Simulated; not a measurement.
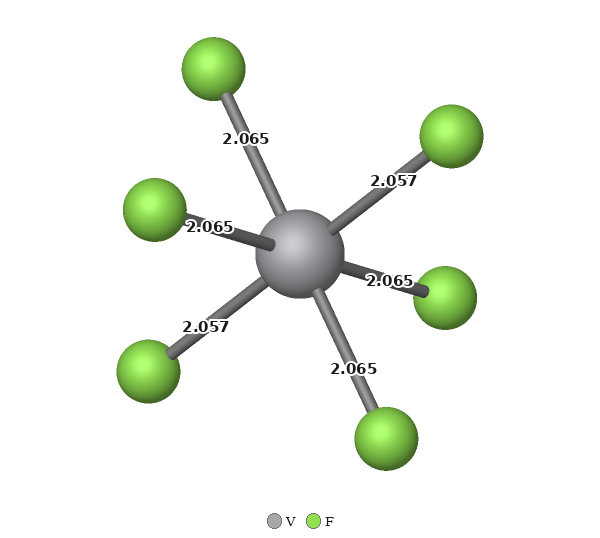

The surroundings of site V1 (at 0.000, 0.000, 0.000) in VF2 (P4_2/mnm, No. 136), with bond lengths in Å.

Source of the atomic positions: the end point of a relaxation with the program, DFT, PAW plane waves, r2scan+U, spin-orbit; the starting structure was generated, so it need not be a known form of this composition.

```
CELL_PARAMETERS angstrom
5.13100 0.00000 0.00000
0.00000 5.13100 0.00000
0.00000 0.00000 2.67866
ATOMIC_POSITIONS crystal
V 0.00000 0.00000 0.00000
V 0.50000 0.50000 0.50000
F 0.28343 0.28343 0.00000
F 0.71657 0.71657 0.00000
F 0.78343 0.21657 0.50000
F 0.21657 0.78343 0.50000
```

Bond valence s = exp((R0 − d)/b), R0 fitted to published crystal structures with b = 0.37 Å; R0 in Å: V2+–F 1.660; V3+–F 1.683.

Which oxidation state of V do these bonds support?

With the V2+ parameters the computed sum is 2 × 0.342 + 4 × 0.335 = 2.02. With the V3+ parameters the computed sum is 2 × 0.364 + 4 × 0.356 = 2.15. The sum matches its own assumption best for V2+, which also balances the formula's charge.

And over the whole structure?

```
site              x, y, z  formal valence  bond-valence sum  difference
  V1  0.000, 0.000, 0.000              +2              2.08        0.08
  F1  0.283, 0.283, 0.000              −1              1.04        0.04
```

These sums include all anions within 5 Å. The global instability index (root mean square of the differences over all atoms) is 0.06 v.u.: little strain.

Timing: the run behind this (6 atoms in its input) took 7.7 min of wall time on 2 threads of AMD EPYC 9R45 (Zen 5), with a peak memory of 1.2 GiB. The command was `dft run input.yaml --threads 2 --pin off --max-ram 3584MiB --backend cpu --events-out ev --progress --plain --runs-dir out`. The host was shared with other jobs. The program was a development build.
